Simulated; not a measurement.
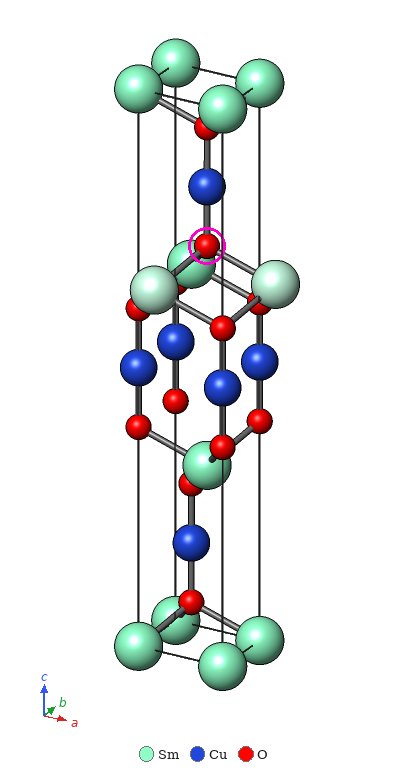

Structure drawing (ball-and-stick), viewed slightly off an axis. The wireframe shows the drawn cell (a repeat of the simulation cell). The neighbours of the ringed atom that lie outside the box are added in fainter colours.

The cell is given by a = 3.71 Å, b = 3.68 Å, c = 17.08 Å, α = 90.00°, β = 90.02°, γ = 119.75°.

Pairs joined by sticks: Cu–O up to 2.29 Å, O–Sm up to 2.98 Å (cut-off distances).

The composition is SmCuO2.

To which atoms is each Cu bonded?

Answer. Each Cu has two O in a linear arrangement at about 1.8 Å.

Which atom does the ring mark, and what are its neighbours?

Answer. It is an oxygen atom, bonded to three Sm and one Cu in a distorted tetrahedral arrangement (about 2.4 Å to Sm, 1.8 Å to Cu).

In how many dimensions do the bonds extend?

Answer. The bonds build a three-dimensional framework.

Name the symmetric structure of which this is a distorted version.

Answer. Strictly the space group is C2/m (No. 12, within 0.01 Å). It is a distorted form of a rhombohedral (trigonal R) structure, space group R-3m (No. 166) within 0.25 Å: delafossite (3R) type.

The structure was taken from a structure type known for this compound. Earlier steps of the study may have refined or changed the cell and positions. It was set up as input for a calculation with the program.

Run time: a run of the PBE+U single point behind this (4 atoms in its input) was stopped at its time limit after 2.8 min of wall time on 2 threads of Arm Neoverse N1, with a peak memory of 1.5 GiB. The command was `dft run input.yaml --threads 2 --pin off --max-ram 2662MiB --backend cpu --events-out ev --progress --plain --runs-dir out`. The host was shared with other jobs. The program was a development build.
